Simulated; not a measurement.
# Density-of-states calculation of GdIn (part 2 of 2)

Continued. System: GdIn (2 atoms in the cell). Method: DFT PBE+U by linear response, scalar-relativistic, plane waves, PAW, spin-polarised; cutoff 420 eV, 6×6×6 k-mesh, Gaussian smearing of 0.05 eV, collinear spins. It belongs to a series of runs on one base structure; here: U by linear-response.

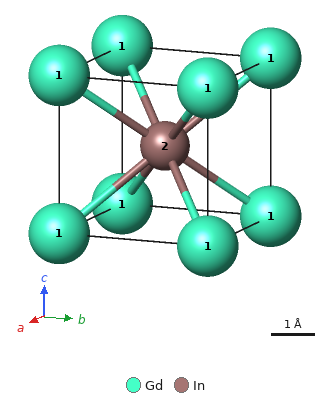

The input geometry (ball-and-stick view of the cell of the calculation, seen slightly off an axis; atoms are numbered from 1 in the order of the input).

## What the program printed, continued
```
SCF iter   1: F=—  HF=-14928.374740 eV  |F-HF|=—  |Δ(HF+E_count)|=         —  Δρ=2.31e-1 (↑1.82e-1 ↓2.31e-1)  dr2=1.45e0  dr2_m=2.18e1  M=7.784 μB ∫|m|=7.814 μB  β_m=1.00  ethr=3.10e-3  ⟨swp⟩=5.7  Hψ=3640  notcnv=0
preconditioner: auto → Kerker (q_TF=auto, 2.471 Å⁻¹)  [metal: Δε(μ)=0.023 eV  Ē_g=13.462 eV  σ=0.050 eV  W_gap=0.25  n_scr=18 (ndim 8)  ℏωp=26.7 eV  f_vac=0.000  D(μ)=5.05/eV (n_scr^D=80)]
spin=Collinear: Kerker preconditioning applied to the charge; magnetization (m = ρ↑ − ρ↓) channel mixes plain (no charge-response kernel on spin).
SCF iter   2: F=—  HF=-14924.006291 eV  |F-HF|=—  |Δ(HF+E_count)|=    4.37e0  Δρ=3.27e-2 (↑9.80e-3 ↓3.27e-2)  dr2=6.29e-1  dr2_m=1.53e-1  M=7.476 μB ∫|m|=7.556 μB  β_m=0.30  ethr=3.10e-3  ⟨swp⟩=2.4  Hψ=2203  notcnv=0  defer=35
preconditioner: auto → Resta (q_TF=auto, 2.471 Å⁻¹)  ε∞=4.9  [insulator: Δε(μ)=0.216 eV  Ē_g=13.429 eV  σ=0.050 eV  W_gap=0.68  n_scr=18 (ndim 8)  ℏωp=26.7 eV  f_vac=0.000  D(μ)=1.90/eV (n_scr^D=18)  ε∞_Penn≈4.9]
spin=Collinear: Resta preconditioning applied to the charge; magnetization (m = ρ↑ − ρ↓) channel mixes plain (no charge-response kernel on spin).
SCF iter   3: F=—  HF=-14927.884422 eV  |F-HF|=—  |Δ(HF+E_count)|=    3.88e0  Δρ=1.56e-2 (↑1.56e-2 ↓1.52e-2)  dr2=4.16e-2  dr2_m=1.13e-1  M=7.436 μB ∫|m|=7.527 μB  β_m=0.30  ethr=2.03e-3  ⟨swp⟩=2.8  Hψ=1869  notcnv=0  defer=35
SCF iter   4: F=—  HF=-14929.440517 eV  |F-HF|=—  |Δ(HF+E_count)|=    1.56e0  Δρ=9.99e-3 (↑9.59e-3 ↓9.99e-3)  dr2=1.59e-2  dr2_m=4.67e-2  M=7.426 μB ∫|m|=7.519 μB  β_m=0.30  ethr=1.34e-4  ⟨swp⟩=2.9  Hψ=2189  notcnv=0  defer=35
SCF iter   5: F=—  HF=-14930.185278 eV  |F-HF|=—  |Δ(HF+E_count)|=   7.45e-1  Δρ=8.57e-3 (↑8.57e-3 ↓5.65e-3)  dr2=2.77e-3  dr2_m=2.57e-2  M=7.426 μB ∫|m|=7.518 μB  β_m=0.30  ethr=5.14e-5  ⟨swp⟩=2.5  Hψ=1932  notcnv=0  defer=35
SCF iter   6: F=—  HF=-14930.525103 eV  |F-HF|=—  |Δ(HF+E_count)|=   3.40e-1  Δρ=6.35e-3 (↑6.35e-3 ↓3.54e-3)  dr2=3.25e-3  dr2_m=1.25e-2  M=7.426 μB ∫|m|=7.513 μB  β_m=0.30  ethr=8.92e-6  ⟨swp⟩=2.0  Hψ=1914  notcnv=0  defer=35
Mixer restart at iter 6: flushing history
spin-set hold released at iteration 6 (site moments contracting): the magnetisation degrees of freedom join the quasi-Newton model from the next iteration; the mixer history was flushed
SCF iter   7: F=—  HF=-14930.693681 eV  |F-HF|=—  |Δ(HF+E_count)|=   1.69e-1  Δρ=4.44e-3 (↑4.44e-3 ↓2.15e-3)  dr2=2.14e-3  dr2_m=5.49e-3  M=7.424 μB ∫|m|=7.508 μB  β_m=0.65  ethr=8.92e-6  ⟨swp⟩=2.1  Hψ=1675  notcnv=0  defer=35
SCF iter   8: F=—  HF=-14930.860726 eV  |F-HF|=—  |Δ(HF+E_count)|=   1.67e-1  Δρ=9.68e-4 (↑9.68e-4 ↓3.25e-4)  dr2=2.59e-4  dr2_m=2.08e-4  M=7.408 μB ∫|m|=7.486 μB  β_m=0.63  ethr=6.89e-6  ⟨swp⟩=2.6  Hψ=1915  notcnv=0  defer=35
SCF iter   9: F=—  HF=-14930.860651 eV  |F-HF|=—  |Δ(HF+E_count)|=   7.51e-5  Δρ=2.21e-4 (↑1.58e-4 ↓2.21e-4)  dr2=4.98e-6  dr2_m=1.72e-5  M=7.406 μB ∫|m|=7.484 μB  β_m=0.65  ethr=8.35e-7  ⟨swp⟩=2.0  Hψ=1695  notcnv=0  defer=35
SCF iter  10: F=—  HF=-14930.860685 eV  |F-HF|=—  |Δ(HF+E_count)|=   3.39e-5  Δρ=1.38e-4 (↑1.38e-4 ↓8.79e-5)  dr2=3.25e-6  dr2_m=6.18e-6  M=7.403 μB ∫|m|=7.481 μB  β_m=0.82  ethr=1.61e-8  ⟨swp⟩=2.2  Hψ=1744  notcnv=0  defer=35
SCF iter  11: F=—  HF=-14930.860705 eV  |F-HF|=—  |Δ(HF+E_count)|=   1.99e-5  Δρ=4.60e-5 (↑4.60e-5 ↓3.70e-5)  dr2=2.60e-7  dr2_m=8.54e-7  M=7.400 μB ∫|m|=7.478 μB  β_m=0.91  ethr=1.05e-8  ⟨swp⟩=2.1  Hψ=1518  notcnv=0  defer=35
SCF iter  12: F=—  HF=-14930.860710 eV  |F-HF|=—  |Δ(HF+E_count)|=   5.02e-6  Δρ=1.89e-5 (↑1.89e-5 ↓1.53e-5)  dr2=3.46e-8  dr2_m=1.46e-7  M=7.398 μB ∫|m|=7.476 μB  β_m=0.95  ethr=3.23e-10  ⟨swp⟩=13.9  Hψ=7376  notcnv=0
SCF iter  13: F=-14930.860711 eV  HF=-14930.860711 eV  |F-HF|=5.26e-9  |Δ(HF+E_count)|=   1.22e-6  Δρ=3.21e-6 (↑3.21e-6 ↓2.42e-6)  dr2=4.95e-9  dr2_m=2.50e-9  M=7.397 μB ∫|m|=7.474 μB  ethr=1.12e-10  ⟨swp⟩=10.6  Hψ=6440  notcnv=0
SCF 2 converged in 13 iterations: F = -14930.860711 eV  dr2 = 4.95e-9
SCF converged after 13 iterations
Magnetization: 7.3967 μB (19.1983 up, 11.8017 down)
Absolute magnetization: 7.4733 μB (∫|ρ↑−ρ↓|, with the PAW one-centre terms)
Spin contamination: 0.0210 ħ² per cell (⟨S²⟩ above its minimum at these occupations)
Per-site moments (μB) at R_I (Å): [(7.235329536960738, 1.368211178549398), (-0.027298803170050814, 1.368211178549398)]
Free energy (F): -14930.860711 eV
Harris-Foulkes:  -14930.860711 eV  (|F-HF|=5.26e-9)
Internal energy: -14930.858762 eV  (E = F + TS)
E sigma→0 (E₀):  -14930.859736 eV
Entropy (-TS):   -0.001949 eV (-0.974 meV/atom)
Fermi energy:    12.235446 eV
--- Per-component energies (eV) ---
  E_band       = -57.287505
  E_kinetic    = 647.259423
  E_local      = -3102.427255  (includes V_loc(G=0)·N_el)
  E_nonlocal   = 650.095828
  E_hartree    = 1259.747814
  E_xc         = -450.198864
  E_vxc        = -354.256582  (∫ρ·V_xc dr)
  E_hubbard    = 0.065894  (on-site DFT+U / exact-exchange correction)
  E_vhub       = -15.659609  (the Hubbard potential's part of the band-sum identity)
  E_paw        = -10600.371161  (= ΣΔE_a)
  E_vpaw       = -401.798276  (= ΣTr[D̂ρ^β])
  E_aug_tail   = 0.000026  (compensation charges beyond the density's cutoff)
  E_ewald      = -3335.030468
  E_smearing   = -0.001949  (= −TS)
  E_closure    = -0.000000  (closes the sum)
  Σ components = -14930.860711   (vs F -14930.860711, Δ=0.00e0)
--- Forces (eV/Å), atoms counted from 1 ---
  atom   1  Gd    -0.00000000    -0.00000000     0.00000000
  atom   2  In     0.00000000    -0.00000000     0.00000000
  max |Σ_I F_I| component: 7.12e-29 eV/Å
--- Stress (GPa, compression-positive) ---
       -0.954580      -0.000000       0.000000
        0.000000      -0.954580      -0.000000
        0.000000       0.000000      -0.954580
  P = ⅓ Tr σ = -0.9546 GPa (-9.546 kbar)
--- Band table (eV; the first three rows and the last of 40) ---
  k-point 0 ↑: bands = ["-33.6500", "-10.9075", "-10.9075", "-10.9075", "-2.1586", "-2.1586", "-2.0902", "-2.0902", "-2.0902", "4.3344", "4.3598", "4.3598", "4.3598", "4.3697", "4.3697", "4.3697", "4.3843", "11.4352", "11.4352", "15.2313", "15.2313", "15.2313", "15.3407"]
  k-point 1 ↑: bands = ["-33.6477", "-10.9641", "-10.9036", "-10.9036", "-2.1562", "-2.1302", "-2.0946", "-2.0946", "-2.0893", "4.3488", "4.3571", "4.3639", "4.3639", "4.3766", "4.3766", "4.3844", "4.6954", "11.1084", "11.5280", "13.8719", "13.8719", "14.4148", "15.3565"]
  k-point 2 ↑: bands = ["-33.6430", "-11.0749", "-10.8956", "-10.8956", "-2.1512", "-2.1034", "-2.1034", "-2.0875", "-2.0733", "4.3237", "4.3517", "4.3694", "4.3694", "4.3846", "4.3932", "4.3932", "5.6809", "9.4907", "11.7326", "12.9108", "12.9108", "15.1593", "15.3885"]
  k-point 19 ↓: bands = ["-30.4471", "-8.7490", "-8.7490", "-8.7490", "-2.1228", "-2.1228", "-2.1228", "-1.9921", "-1.9921", "9.4532", "9.9226", "9.9226", "9.9226", "14.1534", "14.1534", "14.1534", "14.2101", "14.2101", "14.2101", "14.3257", "16.7902", "16.7902", "16.7902"]
Occupation matrices written to [file]
--- Löwdin populations: 2 sites ---
  site symbol       q [e]    m [muB]
     0     Gd     17.7467     7.4430
     1     In     13.2185    -0.0563
  spilling = 0.001121 (of n_electrons = 31.000000)
--- Occupation matrices: 1 shell (run DFT+U table (ortho-atomic); ε = 2.02e-4) ---
  Gd0 f_4F: site group Oh (m-3m)
  Gd0 f_4F up     Tr n = 6.9928  λ = 0.999 0.999 0.999 0.999 0.999 0.999 0.999  [7× z3 0.14 (T1u 0.43) T1u(0.43)]
  Gd0 f_4F dn     Tr n = 0.0222  λ = 0.001 0.001 0.001 0.003 0.005 0.005 0.005  [3× z3 0.33 (T1u 1.00) T1u(1.00) | xyz 1.00 (A2u 1.00) A2u(1.00) | 3× z(x2-y2) 0.33 (T2u 1.00) T2u(1.00)]
  Tr n, λ and their labels are of the run-group-symmetrised matrices; stabiliser: 48 of 96 elements of G0×{1,Θ} (closed), max defect 3.9e-15 at τ = 4.3e-5
```

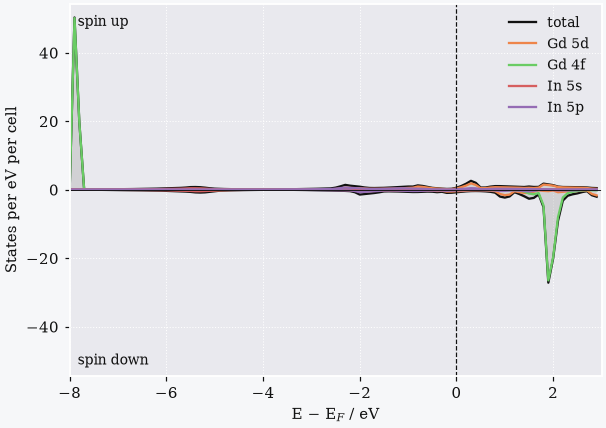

Density of states (projected on Löwdin-orthogonalised atomic shells), with energies from the Fermi level. There are states at the Fermi level: a metal at this level of theory.

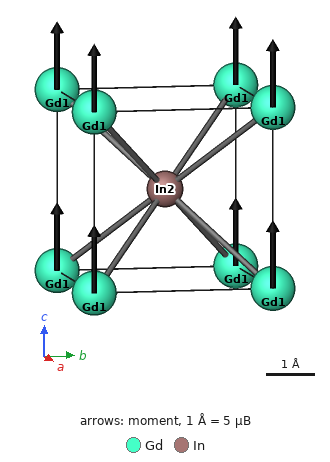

Magnetic moments of the sites as black arrows (ball-and-stick view of the cell of the calculation, seen slightly off an axis; atoms are numbered from 1 in the order of the input); small moments hardly show. The run is collinear, so the axis drawn is arbitrary. Site moments: Gd1 (7.24 μB). They are counted near the atoms and needn't add up to the moment of the cell.

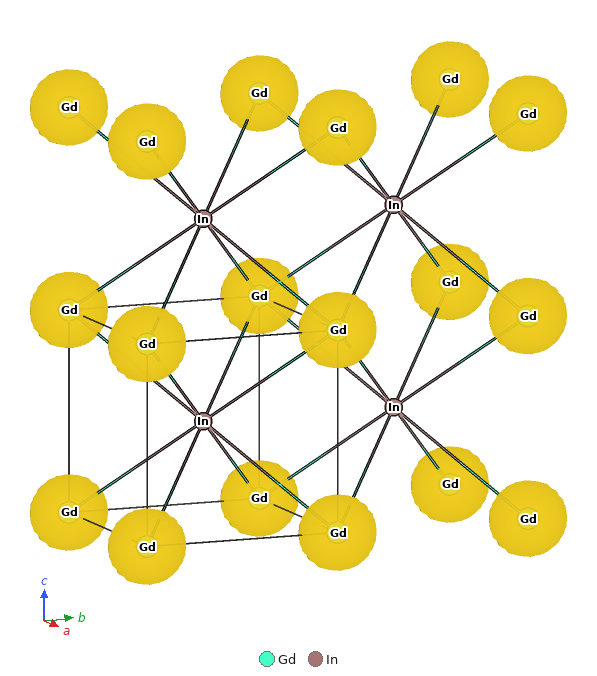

Isosurface of the spin density at +1 e/Å³ (yellow), seen slightly off an axis. Sticks mark near contacts. The outline is the cell set on symmetry axes. The cell of the calculation (2 atoms) carries 7.4 μB net. The fields are those of the smooth PAW valence density.

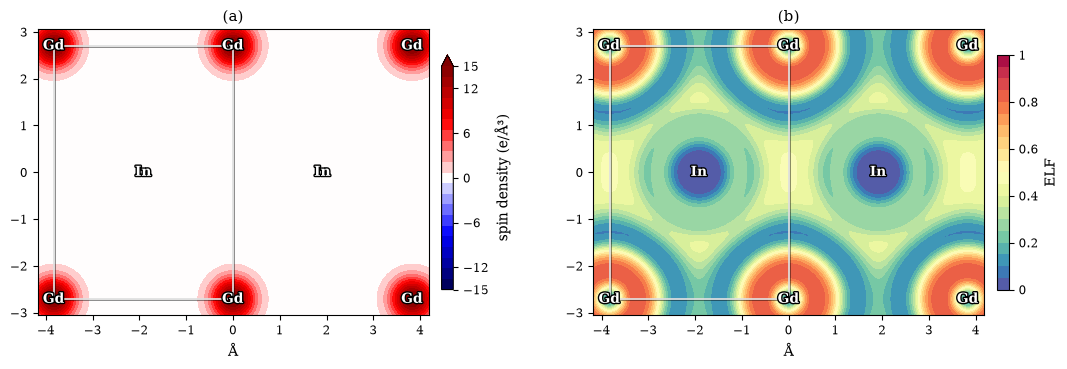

(a) spin density (up minus down); (b) ELF on the (110) plane of the conventional cell. The section cuts through Gd and In sites. Gd–In (3.32 Å): the ELF is about 0.20 at the midpoint and 0.10 at its lowest between the atoms; no localised pair between them. The strong features right at Gd lie inside the PAW spheres (semicore, d or f shells) and say nothing about bonding. The cell of the calculation (2 atoms) carries 7.4 μB net.

The run was set up as follows.

## Input
```yaml
crystal:
  lattice:
    - [3.829998023, 0.0, 0.0]
    - [0.0, 3.829998023, 0.0]
    - [0.0, 0.0, 3.829998023]
  atoms:
    - { symbol: Gd, position: [0.0, 0.0, 0.0], spin: 7.0 }
    - { symbol: In, position: [0.5, 0.5, 0.5] }
basis:
  ecutwfc: 420
  ecutrho_ratio: 4
kpoints:
  mp_grid: { grid: [6, 6, 6] }
hamiltonian:
  xc: pbe
  hubbard:
    sites: [{ species: Gd, l: f, u_eff: linear-response }]
    lr: { qmesh: [2, 2, 2] }
    projectors: ortho-atomic
scf:
  occupations: { method: gaussian, width: 0.05 }
output:
  forces: true
  stress: true
  eigenvalues: true
  populations: true
  hubbard: { sites: [{ species: Gd, l: f }] }
  dos: { projected: true, de: 0.02 }
  write_density: true
  write_potential: true
  elf: true
  volumetric_format: npy
magnetization:
  spin_polarized: true
```

Command:
```bash
dft run input.yaml --threads 4 --pin off --max-ram 6144MiB --backend cpu --events-out ev --progress --plain --runs-dir out
```

## Results in brief

- outcome: converged
- space group (tolerance 0.01 Å): Pm-3m (221)
- electrons treated: 31
- free energy: −14930.8607 eV
- Fermi energy: 12.235 eV
- gap on the k-point mesh: none (metallic)
- net moment of the cell: 7.40 μB
- integrated absolute moment: 7.47 μB
- pressure: −0.95 GPa
- largest force (length of the vector): under 0.001 eV/Å
- hardware: 4 threads of Arm Neoverse V1, 24 GiB of memory available, shared host
- wall time: 22 s (CPU time 84 s)
- peak memory: 0.56 GiB

## Notes

The program warns: the SCF threshold is looser than advised for the printed stress. DFT+U on an f shell has many self-consistent states, and spin–orbit coupling is left out here.
